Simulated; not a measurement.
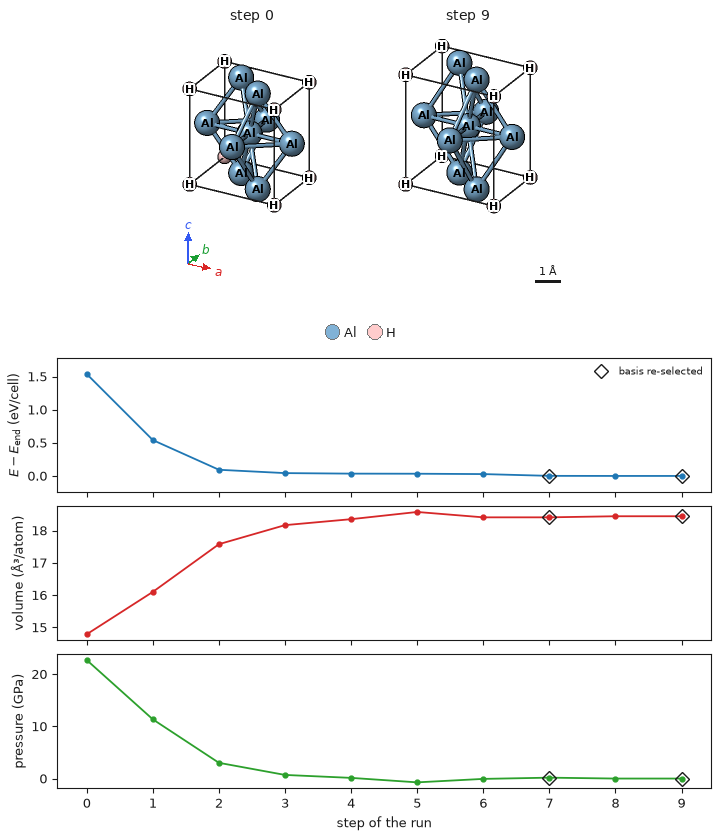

First and last geometry of a relaxation of a crystal of Al$_{5}$H (a generated structure, set up in P6/mmm) (coarse preliminary run), with the history of the run. The picture is a ball-and-stick view of the cell of the calculation, seen slightly off an axis.

These are results of DFT PBE, scalar-relativistic, plane waves, PAW, not measurements. Set-up: plane-wave cutoff 420 eV; k-point mesh 6 × 6 × 4; occupations gaussian; smearing width 0.1 eV; no spin polarisation; cell and atoms relaxed; force threshold 0.04 eV/Å; at most 70 steps.

Q: Read the history and describe the run.

A: It converged. No atom moves by more than 0.005 Å relative to the cell. Cell: a = b 5.044 → 5.257 Å (+4.2 %), c 4.027 → 4.624 Å (+14.8 %). Volume +24.7 %. Near-neighbour distances that change, for instance: Al–Al 2.485 → 2.765 Å, Al–Al 2.522 → 2.628 Å. Among the angles between lasting bonds that change: Al–Al–Al 108.3° → 113.4°, Al–Al–Al 61.0° → 56.7°, Al–Al–Al 145.9° → 148.2°. The space group stays P6/mmm (No. 191). The energy falls by 1.538 eV per cell of the calculation in 7 accepted moves (9 points after the start). All forces vanish by symmetry, so only the cell relaxes. Pressure: 22.69 GPa at the start and 0.01 GPa at the end. At 2 points the geometry stayed and the basis and grid were re-selected for the new cell (energy shift of 26.8 meV per cell of the calculation at most each time).

Limits of the set-up: the k-point mesh may be coarse for a cell with partly filled bands.

The PBE cell relaxation behind this (6 atoms in its input) took 21 s (wall time) on one thread of Arm Neoverse V1, with a peak memory of 0.34 GiB. The command was `dft run input.yaml --threads 1 --pin off --max-ram 2560MiB --backend cpu --events-out ev --progress --plain --runs-dir out`. The host was shared with other jobs. The program was a development build.
